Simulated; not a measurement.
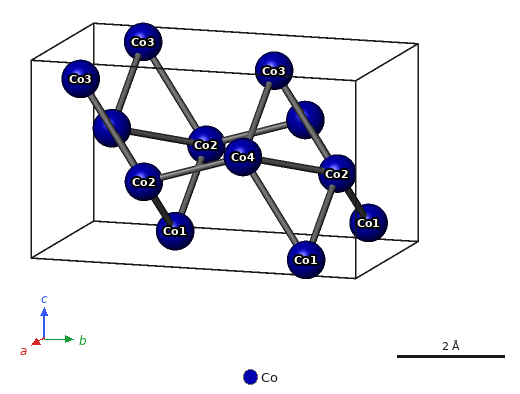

This is the input geometry for a relaxation of a crystal of Co (built on the alpha-gallium_64 type) (coarse preliminary run). Style: ball-and-stick. Shown: the conventional cell (2 times the calculation's cell), slightly off an axis. Lengths and directions refer to the drawn axes.

Case: alpha-gallium type (Cmce, No. 64).

Theory: DFT PBEsol, scalar-relativistic, plane waves, PAW.

The input:
```yaml
crystal:
  lattice:
    - [1.8880756888, -3.1999381528, 0.0]
    - [1.8880756888, 3.1999381528, 0.0]
    - [0.0, 0.0, 3.7811743028]
  atoms:
    - { symbol: Co, position: [0.1525, 0.8475, 0.0785], spin: 1.68 }
    - { symbol: Co, position: [0.6525, 0.3475, 0.4215], spin: 1.68 }
    - { symbol: Co, position: [0.8475, 0.1525, 0.9215], spin: 1.68 }
    - { symbol: Co, position: [0.3475, 0.6525, 0.5785], spin: 1.68 }
basis:
  ecutwfc: 420
kpoints:
  mp_grid: { grid: [6, 6, 4] }
hamiltonian:
  xc: pbesol
scf:
  occupations: { method: gaussian, width: 0.1 }
  lower_state_search: "off"
output:
  forces: true
  stress: true
  eigenvalues: true
  populations: true
magnetization:
  spin_polarized: true
relax:
  adjacent_minimum: "off"
  f_tol: 0.04
  max_steps: 70
  cell: { stress_tol: 0.4 }
```

Where does the relaxation end?

The largest moves relative to the cell, 0.28 Å, are those of Co1, Co2, Co3 and Co4. Co4 goes roughly along −c. The drawn cell changes as follows: a 3.776 → 3.419 Å (−9.4 %), b 6.400 → 7.794 Å (+21.8 %), c 3.781 → 3.385 Å (−10.5 %); the volume changes by −1.3 %. Some distances before and after: Co1–Co2 3.120 → 2.406 Å, Co1–Co3 2.040 → 2.209 Å, Co1–Co4 2.265 → 2.391 Å, Co1–Co2 (another image) 2.291 → 2.406 Å. New near contacts form: Co1–Co2 (3.12 → 2.41 Å), Co3–Co4 (3.12 → 2.41 Å). The space group (tolerance 0.01 Å) goes from Cmce (No. 64) to Fmmm (No. 69). After 11 accepted moves (14 points after the start) the energy has fallen by 355 meV per atom. Largest force component: 0.73 eV/Å at the start, 0.0035 eV/Å at the end. The pressure goes from 19.32 to 0.00 GPa. The SCF was repeated 3 times at an unchanged geometry on a basis and grid sized afresh for the cell, which shifted the energy by 33.1 meV per atom at most. The run took about 70 core-seconds on a shared host.

The structure at the end:

```xyz
4
Lattice="1.7097 -3.8972 0.0000 1.7097 3.8972 0.0000 0.0000 0.0000 3.3854" Properties=species:S:1:pos:R:3 pbc="T T T"
Co    1.7097    2.7927    0.0000
Co    1.7097   -1.1045    1.6927
Co    1.7097   -2.7927    3.3854
Co    1.7097    1.1045    1.6927
```

The end point in the same view:

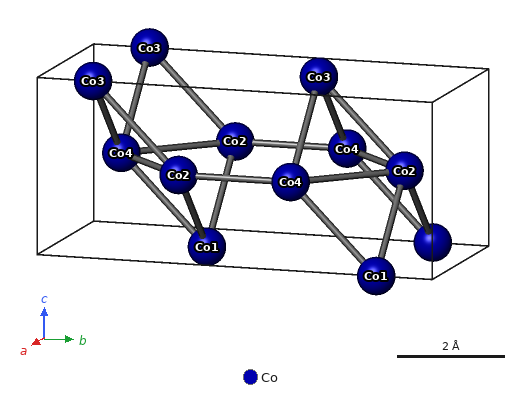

Limits of the set-up: the k-point mesh may be coarse for a cell with partly filled bands.
